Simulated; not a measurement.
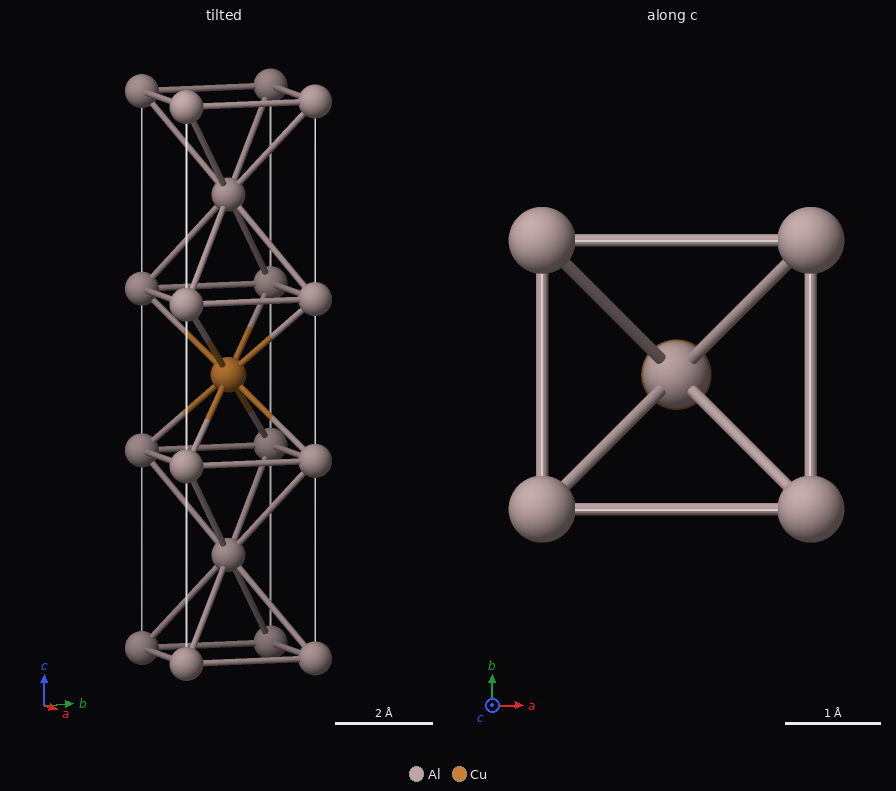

Drawn in the ball-and-stick manner and seen slightly off an axis and along the c axis. Atoms at the boundary of the conventional unit cell (the box) are drawn once for each face, edge or corner they touch. Cell: a = 2.83 Å, b = 2.83 Å, c = 11.66 Å, α = 90.00°, β = 90.00°, γ = 90.00°.

Origin of the cell: a structure type filled with these elements by a generator (whether the compound takes this form wasn't checked). Earlier steps of the study, as a rule a relaxation of our own, may have changed the cell and positions, so they can lie some per cent off the listed ones. It was run through an electronic-structure code as a DFT input.

### Explain the picture.

The formula is Al5Cu. Space group: P4/mmm (No. 123). Lattice: primitive tetragonal. Atoms per cell: 6 (5 Al, 1 Cu). Cu is coordinated by eight Al and four Cu in a distorted cuboctahedral arrangement (about 2.6 Å to Al, 2.8 Å to Cu). Al takes three kinds of site: 2h with twelve Al in a cuboctahedral arrangement at about 2.8 to 2.9 Å; 1a with twelve Al in a cuboctahedral arrangement at about 2.8 Å; 2g with eight Al and four Cu in a distorted cuboctahedral arrangement (about 2.8 to 2.9 Å to Al, 2.6 Å to Cu). The bonds build a three-dimensional framework.

Electronic-structure method: DFT PBEsol, scalar-relativistic, plane waves, PAW. Parameters: plane waves up to 420 eV, k-mesh 14×14×4, Gaussian smearing of 0.1 eV, no spin polarisation.

### Is the electronic structure metallic or gapped?

No gap: in this calculation bands cross the Fermi level.

### How charged are the atoms, by the Bader scheme?

Al -0.02 to +0.55 e; Cu -1.10 e.

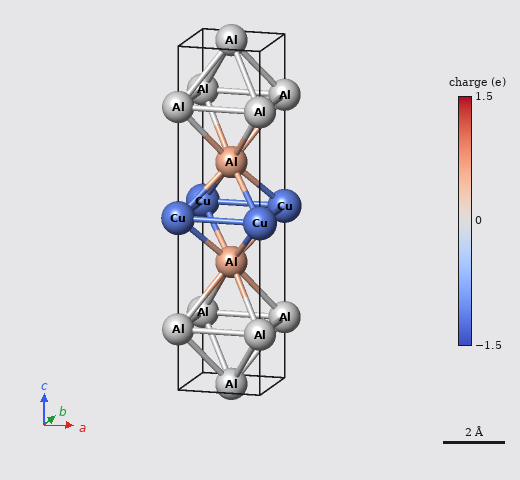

The atoms coloured by those charges. The run's cell of 6 atoms is drawn, so axes and origin can differ from the first picture.

### Does the calculation find this structure at rest?

No. The largest force is 0.14 eV/Å, on Al. The pressure is -2.3 GPa, so the cell would contract.
